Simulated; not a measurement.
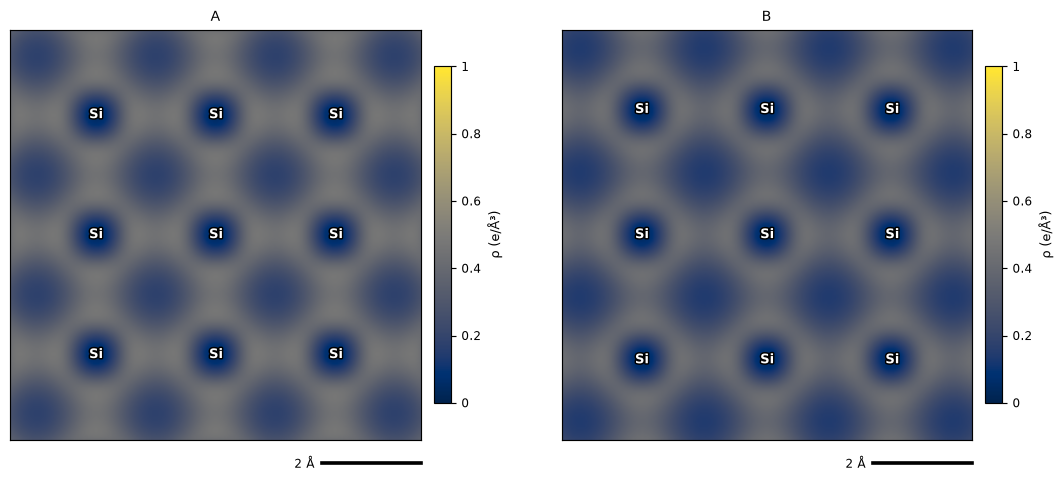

Si. The valence electron density of two cells that differ in size, on the (001) plane of each (indices in the axes of the calculation cell), at one length scale and on one colour scale; one has 14.3 and the other 16.2 Å³ an atom.

Computed with an electronic-structure code, DFT, PBE, plane waves (420 eV) with PAW, scalar-relativistic.

In a PAW calculation such maps are meaningful between the atoms, not at the nuclei.

The larger cell:

```
Si
1.0
     2.53032    0.00000    0.00000
     0.00000    2.53032    0.00000
     0.00000    0.00000    2.53032
Si
1
Direct
  0.00000 0.00000 0.00000
```

The smaller cell: a = 2.425 Å, b = 2.425 Å, c = 2.425 Å, α = 90.00°, β = 90.00°, γ = 90.00°.

### Which panel shows the smaller cell, and what does the compression change?

Panel A is the smaller cell, by 12 % in volume. From the larger cell to the smaller, the shortest Si–Si contact goes from 2.53 to 2.42 Å, and the density at its midpoint from 0.39 to 0.45 e/Å³; the pressure goes from 0.3 to 18 GPa.

Of two timed runs behind this (PBE equation of state), the shorter needed 2.5 s of wall time and the longer 2.6 s, on one thread of Intel Xeon Platinum 8259CL (Skylake/Cascade Lake). The hosts were shared with other jobs. The program was a development build.
